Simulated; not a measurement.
```yaml
crystal:
  lattice:
    - [4.19651, 0.00000, 0.00000]
    - [-2.09826, 3.63429, 0.00000]
    - [0.00000, 0.00000, 6.82932]
  atoms:
    - { symbol: Cd, position: [0.33333, 0.66667, 0.99921] }
    - { symbol: S, position: [0.33333, 0.66667, 0.37579] }
    - { symbol: Cd, position: [0.66667, 0.33333, 0.49921] }
    - { symbol: S, position: [0.66667, 0.33333, 0.87579] }
```

Space group P6₃mc; a generated structure, not necessarily the stable one.

Computed with DFT PBE, scalar-relativistic, plane waves, PAW.

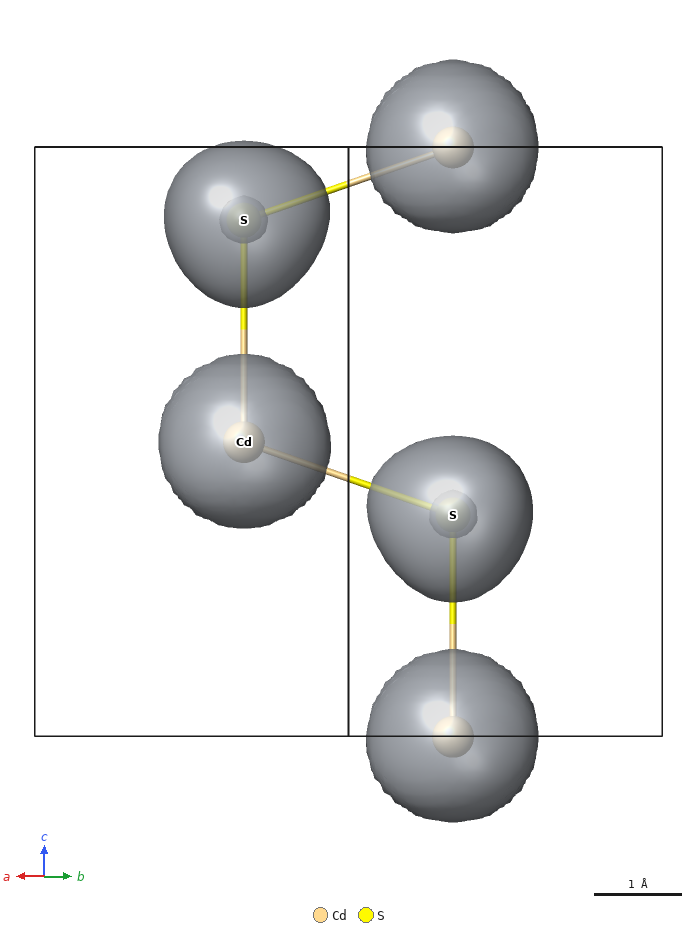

CdS. Isosurface of the valence pseudo-density at 0.6 e/Å³ (grey), seen along [110]. Sticks mark near contacts.

The density is the valence pseudo-density of a PAW calculation; it isn't the true density close to the nuclei.

Q: What does this surface tell about the bonding?

A: At this value the density breaks into separate islands; it holds about 75 % of the electrons treated as valence (semicore included). It bridges none of the near contacts. It is pinched off along the sampled Cd–S (2.57 Å) contacts. On the grid the lowest density along these lines, outside the cores, is 0.39 e/Å³ (Cd–S, 2.57 Å).

Time and hardware: the PBE cell relaxation behind this (4 atoms in its input) took 2.3 min of wall time on one thread of Arm Neoverse N1, with a peak memory of 0.42 GiB. Launch command: `dft run input.yaml --threads 1 --pin off --max-ram 2560MiB --backend cpu --events-out ev --progress --plain --runs-dir out`. The host was shared, so the time is rough. The program was a development build.
